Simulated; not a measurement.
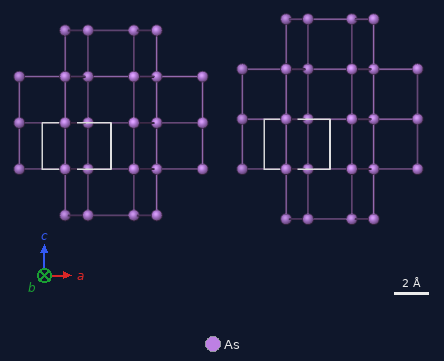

Two geometries of solid As (a generated structure, set up in P6/mmm) (coarse preliminary run), drawn at one scale. One is the start of a relaxation, the other its converged end. A ball-and-stick model of the cell of the calculation, repeated 2 × 1 × 2 with one cell outlined, seen along the b axis.

Method: DFT PBE, scalar-relativistic, plane waves, PAW. (plane-wave cutoff 420 eV; k-point mesh 6 × 6 × 6; occupations gaussian; smearing width 0.1 eV; no spin polarisation; cell and atoms relaxed; force threshold 0.04 eV/Å; at most 70 steps)

> Which one is relaxed?

The left one is the relaxed one. No atom moves by more than 0.005 Å relative to the cell. The volume changes by +1.1 %, with a = b 4.470 → 4.675 Å (+4.6 %), c 2.944 → 2.722 Å (−7.5 %). Some distances before and after: As–As 2.944 → 2.722 Å, As–As 2.581 → 2.699 Å. The space group stays P6/mmm (No. 191). The energy falls by 68.8 meV per atom in 5 accepted moves (8 points after the start). All forces vanish by symmetry, so only the cell relaxes. Pressure: 1.06 GPa at the start and −0.02 GPa at the end. The line search rejected the trial steps at points 3, 6 of the run, counted from 0. The SCF was repeated once at an unchanged geometry on a basis and grid sized afresh for the cell, which shifted the energy by 0.1 meV per atom at most. Cost: 7.9 s on 1 thread of Intel(R) Xeon(R) 6975P-C (Granite Rapids), on a shared host, peak memory 0.46 GiB.
